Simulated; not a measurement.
ZnO

Input file:

```
crystal:
  lattice:
    - [0.0, 2.2763938272, 2.2763938272]
    - [2.2081020124, 0.0, 2.2763938272]
    - [2.2081020124, 2.2763938272, 0.0]
  atoms:
    - { symbol: Zn, position: [0.0, 0.0, 0.0] }
    - { symbol: O, position: [0.25, 0.25, 0.25] }
kpoints:
  mp_grid: { grid: [6, 6, 6] }
  band_path:
    path:
      - [0.0, 0.0, 0.0]
      - [-0.5, -0.5, 0.0]
      - [-0.375, -0.375, 0.25]
      - [-0.375, 0.0, 0.375]
      - [0.0, 0.0, 0.5]
      - [-0.5, -0.25, 0.25]
    npoints: 1
hamiltonian:
  xc: hse06
scf:
  occupations: { method: fixed }
  n_extra_bands: 4
output:
  forces: true
  stress: true
  eigenvalues: true
  write_density: true
  write_potential: true
  elf: true
  volumetric_format: npy
```

Launched as:

```sh
dft run input.yaml --threads 2 --pin off --max-ram 2211MiB --backend cpu --events-out ev --progress --plain --runs-dir out
```

Below, planes, directions and counts refer to the conventional cell (a = 3.22 Å, b = 3.22 Å, c = 4.42 Å, α = 90.00°, β = 90.00°, γ = 90.00°).

Space group I-4m2; started from the zincblende prototype, which need not be the ambient phase; changed on purpose from its base cell (uniaxial x strain -3.0%); computed pressure about 7 GPa in this cell.

These are results of an electronic-structure code, DFT, HSE06, plane waves, PAW, not measurements.

Core electrons are frozen (PAW), and the valence fields are smoothed inside the atomic spheres.

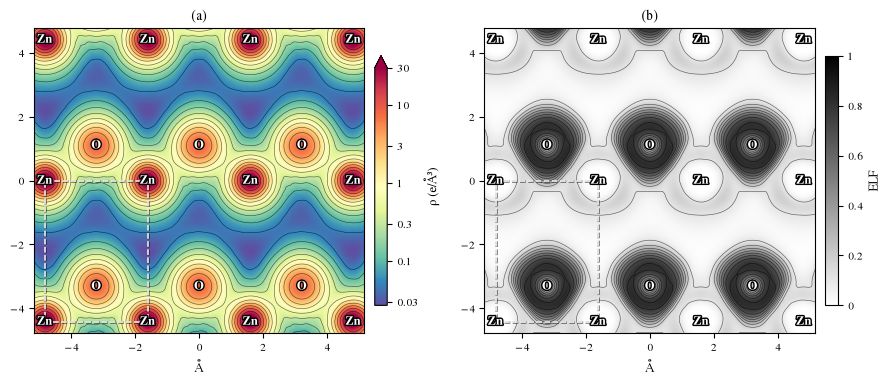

Figure 1. (a) valence charge density (pseudo); (b) electron localisation function on the (010) plane of the conventional cell.

> Read the bonding off the picture.

Atoms in the plane: Zn and O. Zn–O (1.95 Å): ρ is about 0.63 e/Å³ halfway; the ELF peaks at about 0.85 in the valence shell of O, 0.6 Å from its nucleus, and is about 0.25 at the midpoint (no localised pair shows between them). Between the atoms the lowest density in this plane is 0.03 e/Å³.

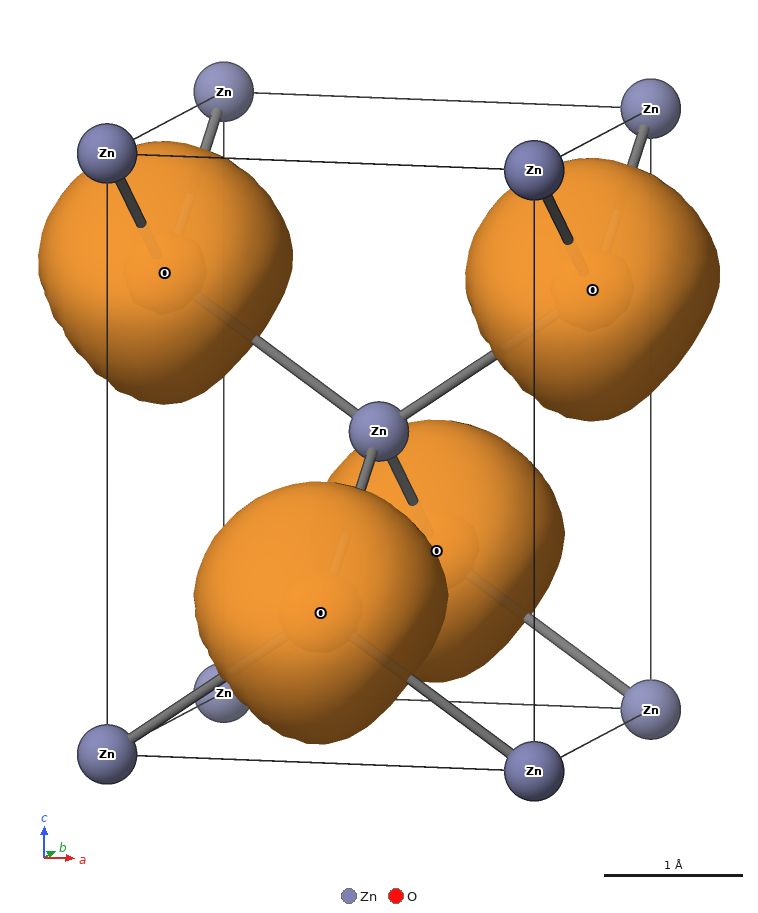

Figure 2. Isosurface of the ELF at 0.6 (orange), seen slightly off an axis. Core shells and regions of very low density are left out. Sticks mark near contacts.

> Describe the localisation domains.

At this value the surface marks out two regions wrapped around O (the valence shell of each), counted in one cell of 4 atoms. Any copies at cell faces, edges or corners count once.

> Does the calculation give a band gap?

It is gapped, with a Kohn–Sham gap of 2.4 eV at the computed k-points, an upper bound to the gap of this method.

Run time: the HSE06 single point behind this (2 atoms in its input) took 30 s (wall time) on 2 threads of Arm Neoverse V1. The host was shared with other jobs. The program was a development build.
